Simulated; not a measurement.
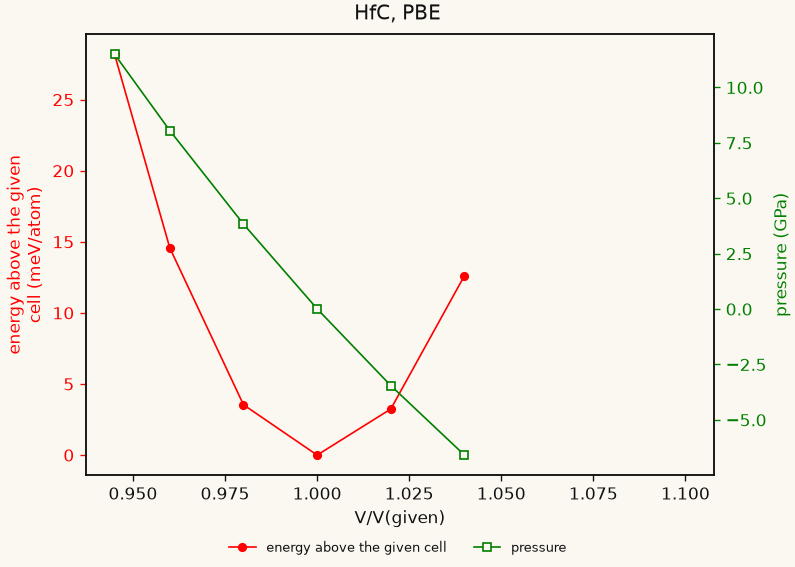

The picture above shows the energy above the given cell and pressure against V/V(given) for HfC, space group P6_3mc (No. 186) (cell built by us, not taken from a database).

Cell as given: a = 3.851 Å, b = 3.851 Å, c = 4.643 Å, α = 90.00°, β = 90.00°, γ = 120.00°; 4 atoms.

How it was computed, with an electronic-structure code: plane-wave density functional theory, PAW datasets, Gaussian smearing 0.05 eV: equation of state, the given cell scaled in volume with shape and atoms relaxed at each volume; third-order Birch-Murnaghan fit. Level: PBE, no spin polarisation.

| setting | value |
| --- | --- |
| PAW set | soft_2 |
| wave cutoff | 420 eV |
| k mesh | 12×12×6 |
| symmetry use | detected |

V(given) is 14.91 Å³/atom.

The points at V/V(given) 1.070 and 1.100 are left out of the plot. What values does the calculation give there?

| V/V(given) | energy above the given cell (meV/atom) | pressure (GPa) |
| --- | --- | --- |
| 1.070 | 36.97 | −10.7 |
| 1.100 | 72.12 | −14.3 |

Wall-clock times with 4 atoms in the input, where recorded: PBE fixed-volume relaxation (7 runs), 17 to 36 s each; PBE single point, 49 s. They ran on 2 threads of Arm Neoverse V2. The times give a sense of scale, and aren't a controlled comparison. The hosts were shared, so the times are rough. The program was a development build.
